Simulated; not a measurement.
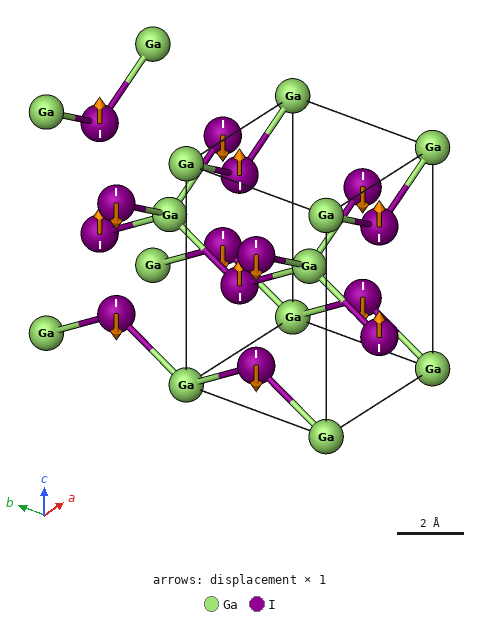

A relaxation of crystalline GaI₂ (built on the tetragonal zirconia_137 type) (coarse preliminary run). The starting structure is drawn; orange arrows show the displacements (the part carried along by the change of the cell is left out), at their true length.

Style: ball-and-stick. Shown: the cell of the calculation, repeated 1 × 2 × 1 with one cell outlined, from a free direction.

Case: tetragonal zirconia type (P4_2/nmc, No. 137).

The calculation used DFT PBE, scalar-relativistic, plane waves, PAW.

Input
```yaml
crystal:
  lattice:
    - [5.339361053, 0.0, 0.0]
    - [0.0, 5.339361053, 0.0]
    - [0.0, 0.0, 7.6866250024]
  atoms:
    - { symbol: Ga, position: [0.0, 0.0, 0.0] }
    - { symbol: Ga, position: [0.5, 0.5, 0.5] }
    - { symbol: I, position: [0.0, 0.5, 0.203] }
    - { symbol: I, position: [0.0, 0.5, 0.703] }
    - { symbol: I, position: [0.5, 0.0, 0.297] }
    - { symbol: I, position: [0.5, 0.0, 0.797] }
basis:
  ecutwfc: 420
kpoints:
  mp_grid: { grid: [4, 4, 2] }
hamiltonian:
  xc: pbe
scf:
  occupations: { method: gaussian, width: 0.1 }
  lower_state_search: "off"
output:
  forces: true
  stress: true
  eigenvalues: true
relax:
  adjacent_minimum: "off"
  f_tol: 0.04
  max_steps: 70
  cell: { stress_tol: 0.4 }
```

Run as
```bash
dft run input.yaml --threads 1 --pin off --max-ram 2560MiB --backend cpu --events-out ev --progress --plain --runs-dir out
```

Q: Atoms of which element are displaced furthest, and by how much?

A: Iodine: up to 0.92 Å, against 0.00 Å for gallium.

Q: What happened in the run?

A: After 14 accepted moves (17 points after the start) the energy has fallen by 208 meV per atom. The largest force component goes from 0.58 to 0.0007 eV/Å. Pressure: 0.09 GPa at the start and 0.11 GPa at the end. The SCF was repeated 3 times at an unchanged geometry on a basis and grid sized afresh for the cell, which shifted the energy by 9.2 meV per atom at most. The largest moves relative to the cell, 0.92 Å, are those of I3, I4, I5 and I6. I3 goes along −c. Ga stays in place. The volume changes by +22.5 %, with a = b 5.339 → 4.848 Å (−9.2 %), c 7.687 → 11.419 Å (+48.6 %). Some distances before and after: Ga1–I3 3.092 → 2.798 Å. The space group stays P4_2/nmc (No. 137).

Limits of the set-up: the k-point mesh may be coarse for a cell with partly filled bands; without a dispersion correction the spacing of layers or molecules that only dispersion holds together is unreliable.

Run time: the PBE cell relaxation behind this (6 atoms in its input) needed 4 min of wall time on one thread of Intel Xeon Platinum 8259CL (Skylake/Cascade Lake), with a peak memory of 0.61 GiB. The host was shared, and the program was a development build.
